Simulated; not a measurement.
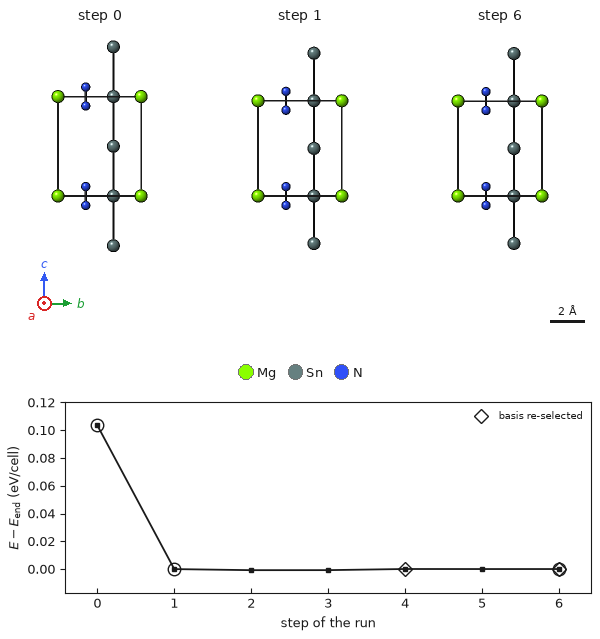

Frames of a relaxation of a crystal of MgSn2N2 (a generated structure, set up in P-6m2), marked on the history of the run. A ball-and-stick model of the cell of the calculation, seen along the a axis.

Method: DFT PBE, scalar-relativistic, plane waves, PAW.

Input file:
```yaml
crystal:
  lattice:
    - [5.6463536117, 0.0, 0.0]
    - [-2.8231768058, 4.8898856664, 0.0]
    - [0.0, 0.0, 5.8556715034]
  atoms:
    - { symbol: Mg, position: [0.0, 0.0, 0.0] }
    - { symbol: Sn, position: [0.3333333333, 0.6666666667, 0.0] }
    - { symbol: Sn, position: [0.3333333333, 0.6666666667, 0.5] }
    - { symbol: "N", position: [0.6666666667, 0.3333333333, 0.905085454] }
    - { symbol: "N", position: [0.6666666667, 0.3333333333, 0.094914546] }
basis:
  ecutwfc: 420
kpoints:
  mp_grid: { grid: [12, 12, 6] }
hamiltonian:
  xc: pbe
scf:
  occupations: { method: gaussian, width: 0.1 }
output:
  forces: true
  stress: true
  eigenvalues: true
relax:
  adjacent_minimum: "off"
  f_tol: 0.01
  max_steps: 80
  cell: { stress_tol: 0.05 }
```

Launched with:
```bash
dft run input.yaml --threads 1 --pin off --max-ram 2560MiB --backend cpu --events-out ev --progress --plain --runs-dir out
```

> Describe the path.

The largest moves relative to the cell, 0.025 Å, are those of N4 and N5. N4 goes along −c. Sn and Mg stay in place. The drawn cell changes as follows: a = b 5.646 → 5.705 Å (+1.0 %), c 5.856 → 5.591 Å (−4.5 %); the volume changes by −2.5 %. Among the contacts that change: Sn2–Sn3 2.928 → 2.796 Å. The space group stays P-6m2 (No. 187). Over 4 accepted moves (6 points after the start) the energy falls by 0.103 eV per cell of the calculation. Largest force component: 0.14 eV/Å at the start, 0.0034 eV/Å at the end. The pressure goes from −0.96 to 0.00 GPa. At 2 points the geometry stayed and the basis and grid were re-selected for the new cell (energy shift of 0.8 meV per cell of the calculation at most each time). Energy changes below include the shifts from bases selected anew. From step 0 to 1: N atoms move most (0.02 Å), volume −2.4 %, energy −0.104 eV per cell of the calculation. From step 1 to 6: volume −0.2 %, energy +0.0 meV per cell of the calculation.

```json
{"step": "0", "E − E(0), meV/atom": "0.00", "largest force component, eV/Å": "0.1412", "pressure, GPa": "-0.96", "volume, Å³/atom": "32.335", "note": ""}
{"step": "1", "E − E(0), meV/atom": "-20.71", "largest force component, eV/Å": "0.2753", "pressure, GPa": "0.04", "volume, Å³/atom": "31.572", "note": ""}
{"step": "2", "E − E(0), meV/atom": "-20.86", "largest force component, eV/Å": "0.0112", "pressure, GPa": "0.01", "volume, Å³/atom": "31.512", "note": ""}
{"step": "3", "E − E(0), meV/atom": "-20.86", "largest force component, eV/Å": "0.0056", "pressure, GPa": "-0.01", "volume, Å³/atom": "31.523", "note": ""}
{"step": "4", "E − E(0), meV/atom": "-20.69", "largest force component, eV/Å": "0.0126", "pressure, GPa": "-0.02", "volume, Å³/atom": "31.523", "note": "same geometry, new basis"}
{"step": "5", "E − E(0), meV/atom": "-20.70", "largest force component, eV/Å": "0.0032", "pressure, GPa": "0.00", "volume, Å³/atom": "31.518", "note": ""}
{"step": "6", "E − E(0), meV/atom": "-20.70", "largest force component, eV/Å": "0.0034", "pressure, GPa": "0.00", "volume, Å³/atom": "31.518", "note": "same geometry, new basis"}
```

Cost: the PBE cell relaxation behind this (5 atoms in its input) took 1.8 min on one thread of Intel Xeon 6975P-C (Granite Rapids), with a peak memory of 0.6 GiB. The host was shared with other jobs. The program was a development build.
